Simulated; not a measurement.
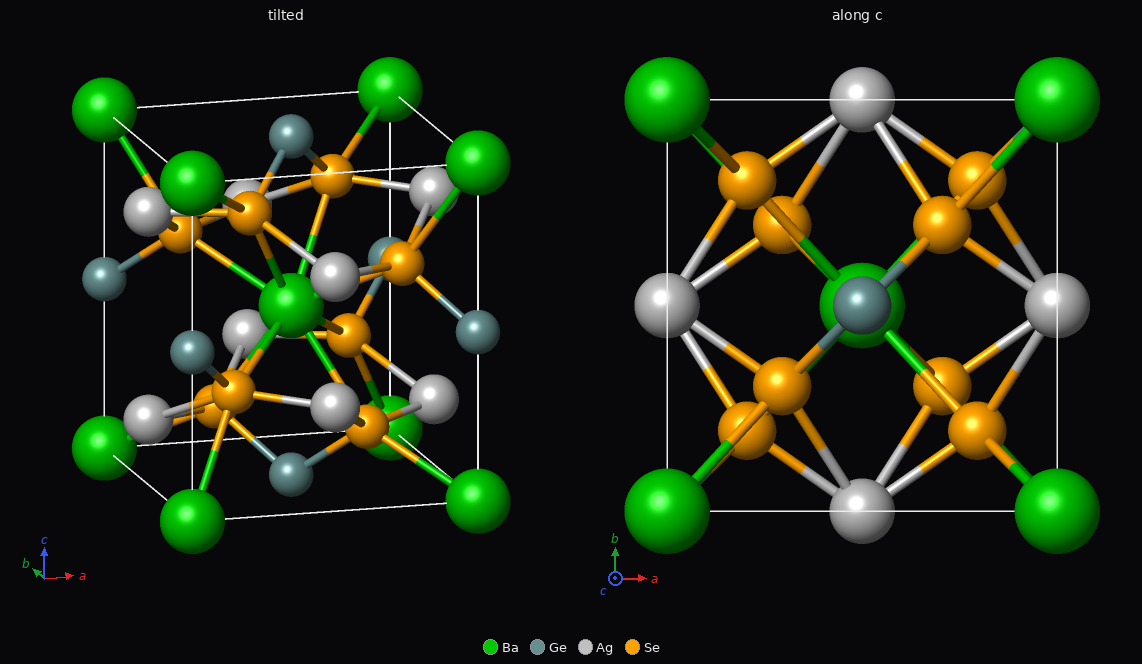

The image is a ball-and-stick drawing of a crystal, viewed slightly off an axis and along the c axis. The parallelepiped is the conventional unit cell. Cell: a = 7.11 Å, b = 7.49 Å, c = 8.33 Å, α = 90.00°, β = 90.00°, γ = 90.00°.

Note that this is a generated cell, made by putting these elements into a known structure type (the compound may or may not exist in this form), and that it hasn't been relaxed. It went into a calculation with the program.

> What can be read from this drawing?

Its composition is BaAg2GeSe4. Its lattice is body-centred orthorhombic, its space group I222 (No. 23). Cell content: 2 Ba, 4 Ag, 2 Ge, 8 Se, that is 2 formula units. Every Ba atom has eight Se at about 3.4 Å as neighbours. About every Ge there are four Se in a tetrahedral arrangement at about 2.5 Å. Each Ag has four Se at about 2.6 to 2.9 Å. The Se atoms are each bonded to two Ba, two Ag and one Ge (about 3.4 Å to Ba, 2.6 to 2.9 Å to Ag, 2.5 Å to Ge). The bonds build a three-dimensional framework.

Method used: unnamed code, DFT, PAW plane waves, HSE06. It ran with a kinetic-energy cutoff of 420 eV, k-points about 0.61 Å⁻¹ apart, Gaussian smearing of 0.018 eV, no spin polarisation.

> What is the band gap, if any?

A semiconductor at this level, with a gap of 0.30 eV on the k-mesh.

> What does a Bader analysis give?

Ba +1.51 e; Ag +0.29 e; Ge +0.93 e; Se -0.76 e.

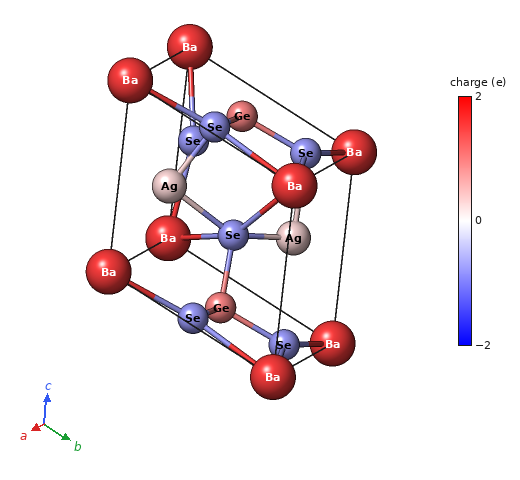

The atoms coloured by those charges. The run's cell of 8 atoms is drawn, so axes and origin can differ from the first picture.

> Has the structure come to rest?

No. The largest force is 1.28 eV/Å, on Se. The pressure is -2.2 GPa, so the cell would contract.

The run behind this (8 atoms in its input) took 2.2 min of wall time on 2 threads (processor not recorded). The program was a development build.
